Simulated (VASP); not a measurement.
System: rocksalt BeS, space group Fm-3m (No. 225), 2 atoms in the primitive cell, relaxed with r2SCAN; cubic a = 4.635 Å. Starting point: PBE, VASP PAW GW set, no spin polarisation, no spin-orbit coupling, 6×6×6 k mesh, 500 eV cutoff, Gaussian smearing of 0.01 eV (VASP). Many-body step: G0W0 with empty bands 74, screening cutoff 120 eV and frequency points 64.

In PBE the smallest gap over these k points is 1.09 eV, with direct gaps of 4.27 eV at X, 4.40 eV at L and 4.95 eV at (−0.17, 0.17, 0.00).

### What does G0W0 give?

Over the k points that were corrected, the smallest gap goes from 1.09 eV in PBE ((−0.17, 0.17, 0.00) to X) to 1.96 eV in G0W0 ((−0.17, 0.17, 0.00) to X), a change of +0.87 eV (+79 %). Counted from the valence top, the lowest empty level moves by +0.87 eV at X, +1.11 eV at L and +1.15 eV at (−0.17, 0.17, 0.00); over the 16 points that were corrected the shifts run from +0.87 to +1.15 eV: a spread of 0.28 eV on a mean of 1.03 eV, so one scissor shift describes this level only roughly. The top filled level also moves against the valence top, by −0.22 eV at (−0.33, 0.50, 0.17). Down to 7.2 eV under the top, the filled levels drop by about 0.06 eV more for each eV of depth, so the valence band is stretched by about 6 %.

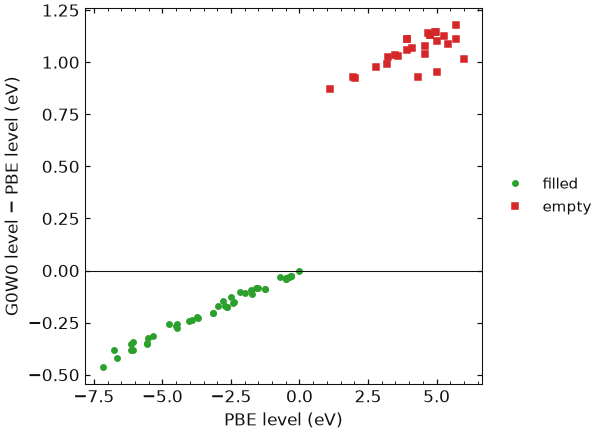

Change of each level from PBE to G0W0 against its PBE energy, both sets counted from their own valence top.

| k point | PBE direct gap (eV) | G0W0 direct gap (eV) |
| --- | --- | --- |
| X | 4.27 | 5.34 |
| L | 4.40 | 5.55 |
| (−0.17, 0.17, 0.00) | 4.95 | 6.10 |

The k mesh is thin for GW. The usual form of BeS is zincblende. Bands, cutoffs and mesh are finite, so these values aren't at the basis limit.
